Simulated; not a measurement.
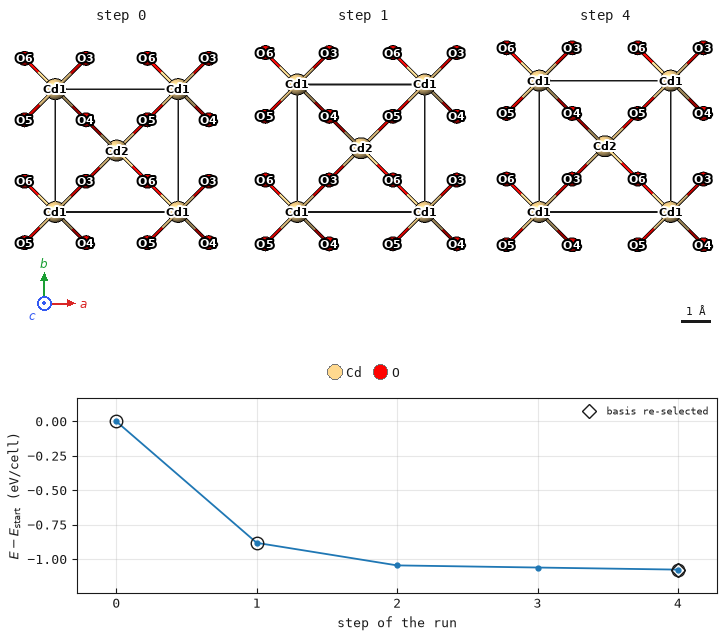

Frames of a relaxation of a crystal of CdO2 (built on the cuprite_224 type) (coarse preliminary run), marked on the history of the run. A ball-and-stick model of the cell of the calculation, seen along the c axis.

Case: anti-cuprite type (Pn-3m, No. 224).

These are results of an electronic-structure code, DFT r2SCAN, scalar-relativistic, plane waves, PAW, not measurements.

Input
```yaml
crystal:
  lattice:
    - [4.3792366602, 0.0, 0.0]
    - [0.0, 4.3792366602, 0.0]
    - [0.0, 0.0, 4.3792366602]
  atoms:
    - { symbol: Cd, position: [0.0, 0.0, 0.0] }
    - { symbol: Cd, position: [0.5, 0.5, 0.5] }
    - { symbol: O, position: [0.25, 0.25, 0.25] }
    - { symbol: O, position: [0.25, 0.75, 0.75] }
    - { symbol: O, position: [0.75, 0.75, 0.25] }
    - { symbol: O, position: [0.75, 0.25, 0.75] }
basis:
  ecutwfc: 500
kpoints:
  mp_grid: { grid: [4, 4, 4] }
hamiltonian:
  xc: r2scan
scf:
  occupations: { method: gaussian, width: 0.1 }
  lower_state_search: "off"
output:
  forces: true
  stress: true
  eigenvalues: true
relax:
  adjacent_minimum: "off"
  f_tol: 0.04
  max_steps: 70
  cell: { stress_tol: 0.4 }
```

Launched with:
```bash
dft run input.yaml --threads 1 --pin off --max-ram 2560MiB --backend cpu --events-out ev --progress --plain --runs-dir out
```

**What happens along the run?**

The atoms keep their places relative to the cell (all moves are under 0.005 Å). The volume changes by +22.2 %, with a = b = c 4.379 → 4.681 Å (+6.9 %). Among the contacts that change: Cd1–O3 1.896 → 2.027 Å. The space group stays Pn-3m (No. 224). Over 3 accepted moves (4 points after the start) the energy falls by 1.075 eV per cell of the calculation. All forces vanish by symmetry, so only the cell relaxes. The pressure goes from 22.70 to 0.07 GPa. The SCF was repeated once at an unchanged geometry on a basis and grid sized afresh for the cell, which shifted the energy by 15.2 meV per cell of the calculation at most. Energy changes below include the shifts from bases selected anew. From step 0 to 1: volume +11.8 %, energy −0.881 eV per cell of the calculation. From step 1 to 4: volume +9.2 %, energy −0.194 eV per cell of the calculation.

```csv
step,"E − E(0), meV/atom","pressure, GPa","volume, Å³/atom",note
0,0.00,22.70,13.997,
1,-146.86,7.50,15.651,
2,-174.13,2.03,16.620,
3,-176.71,-0.06,17.098,
4,-179.25,0.07,17.098,"same geometry, new basis"
```

Run time: the r2SCAN cell relaxation behind this (6 atoms in its input) took 1.8 min on one thread (processor not recorded). The program was a development build.
